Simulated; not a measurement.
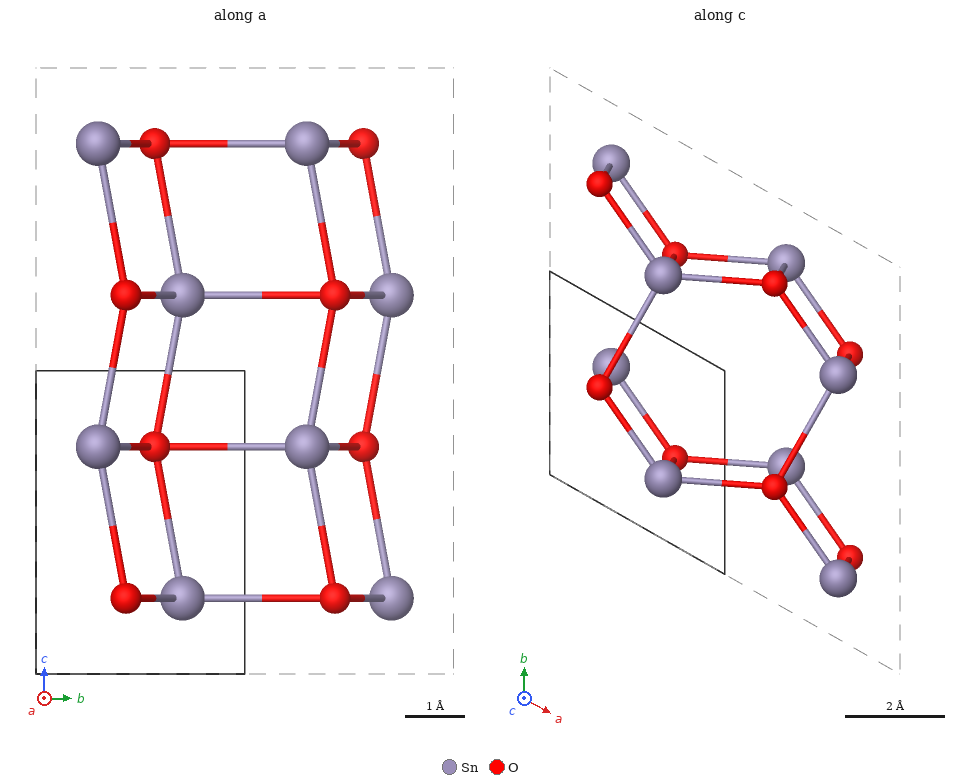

The image is a ball-and-stick drawing of a crystal, viewed along the a axis and along the c axis. The picture spans 2×2×2 cells, one simulation cell being drawn with solid lines.

The program read this input:
```yaml
crystal:
  lattice:
    - [4.0710427221, 0.0, 0.0]
    - [-2.035521361, 3.5727872084, 0.0]
    - [0.0, 0.0, 5.1854029691]
  atoms:
    - { symbol: Sn, position: [0.3511104838, 0.7022209675, 0.25] }
    - { symbol: Sn, position: [0.6488895162, 0.2977790325, 0.75] }
    - { symbol: O, position: [0.7156805601, 0.4313611203, 0.25] }
    - { symbol: O, position: [0.2843194399, 0.5686388797, 0.75] }
kpoints:
  mp_grid: { grid: [12, 12, 6] }
  band_path:
    path:
      - [0.0, 0.0, 0.0]
      - [0.5, 0.0, 0.0]
      - [0.3333333333, 0.3333333333, 0.0]
      - [0.0, 0.0, 0.5]
      - [0.5, 0.0, 0.5]
      - [0.3333333333, 0.3333333333, 0.5]
    npoints: 1
hamiltonian:
  xc: pbe
scf:
  occupations: { method: fermi_dirac, width: 0.02 }
  n_extra_bands: 5
output:
  forces: true
  stress: true
  eigenvalues: true
  write_density: true
  write_potential: true
  elf: true
  volumetric_format: npy
```
Run as:
```sh
dft run input.yaml --threads 4 --pin off --max-ram 3686MiB --backend cpu --events-out ev --progress --plain --runs-dir out
```

Calculation details: DFT, PBE, plane waves, PAW; E_cut = 420 eV, a 12×12×6 grid in reciprocal space, Fermi-Dirac smearing of 0.02 eV, no spin polarisation.

> Metal or not?

A semiconductor at this level, with a gap of 0.62 eV, indirect; the smallest direct gap is 0.73 eV.

> Under what pressure is the structure?

The computed pressure is 3.5 GPa (compressed: it would expand). The stress isn't hydrostatic: its largest component is 7.5 GPa in size.

The starting point was a structure type filled with these elements by a generator (whether the compound takes this form wasn't checked). The cell was then strained or its atoms displaced on purpose. It was the input of a calculation with the program.

The PBE single point behind this (4 atoms in its input) took 15 s (wall time) on 4 threads (processor not recorded). The program was a development build.
